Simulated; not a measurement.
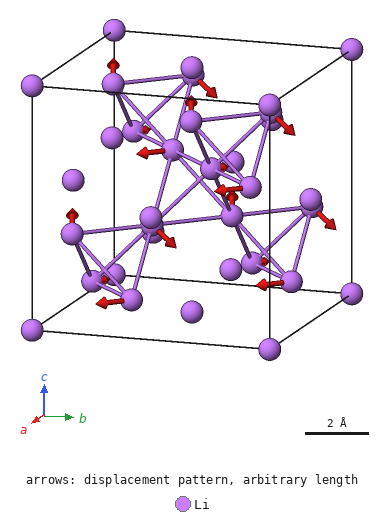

The lowest optical mode of crystalline Li (a generated structure), space group Fd-3m (No. 227), at the zone centre. Displacements are drawn as red arrows; their common scale and sign are arbitrary. A ball-and-stick model of the conventional cell (4 times the calculation's cell), seen slightly off an axis. Lengths and directions refer to the drawn axes.

Level of theory: DFT PBE, scalar-relativistic, plane waves, PAW. Settings: plane-wave cutoff 420 eV; k-point mesh 10 × 10 × 10; occupations fermi dirac; smearing width 0.15 eV; no spin polarisation.

The frequencies depend somewhat on the k-mesh and the smearing.

Q: Is the structure stable against all modes at this point?

A: No. This is the T₂u mode (triply degenerate; one member of the set is drawn) at 13.0i meV, the lowest optical level, silent by symmetry (neither infrared- nor Raman-active). The Li (8a) atoms stay at rest; atoms of one kind move against one another, with no net shift of their sublattice. The frequency is imaginary, so the structure is unstable against this distortion. Freezing in the drawn pattern lowers the space group from Fd-3m to C2 (No. 5).

Run time: the PBE phonon run behind this took 1.8 min (wall time) on one thread of Arm Neoverse V2, with a peak memory of 1.9 GiB. The command was `dft run input.yaml --threads 1 --pin off --max-ram 2560MiB --backend cpu --events-out ev --progress --plain --runs-dir out`. The host was shared, so the time is rough. The program was a development build.
